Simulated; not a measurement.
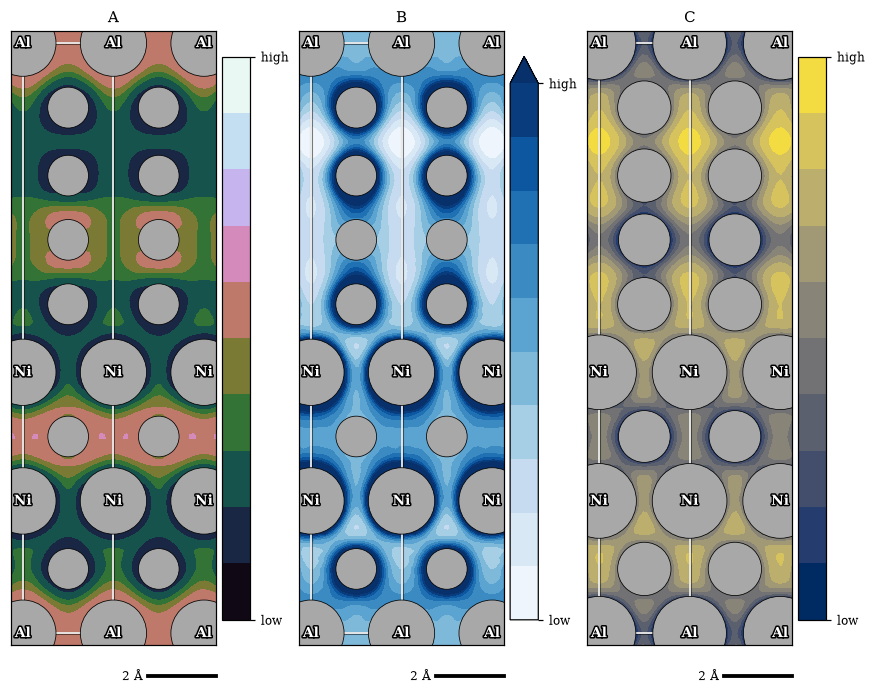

AlNi₂: 3 fields on the (010) plane of the conventional cell, with unlabelled colour scales. Grey discs cover the atomic cores.

Space group R3m; a structure generated by program, which may or may not match a known phase; changed on purpose from its base cell (the structure that the rattled cell fell into); computed without spin polarisation.

The calculation used DFT PBE, scalar-relativistic, plane waves, PAW.

Match the panels to the quantities (electron localisation function, electrostatic potential energy of an electron and valence pseudo-density).

Answer. Panel A: electron localisation function. Panel B: valence pseudo-density. Panel C: electrostatic potential energy of an electron (low next to the atoms, rising into the space between them). From the grid: Al–Al (2.67 Å): the density is about 0.24 e/Å³ at the midpoint; the ELF reaches about 0.55 near the midpoint. Ni–Ni (2.67 Å): ρ is about 0.26 e/Å³ halfway; the ELF is about 0.25 at the midpoint: no shared electron pair shows on this line.

Time and hardware: the PBE cell relaxation behind this (3 atoms in its input) needed 1.8 min on one thread of Intel Xeon 6975P-C (Granite Rapids), with a peak memory of 0.82 GiB. The host was shared, and the program was a development build.
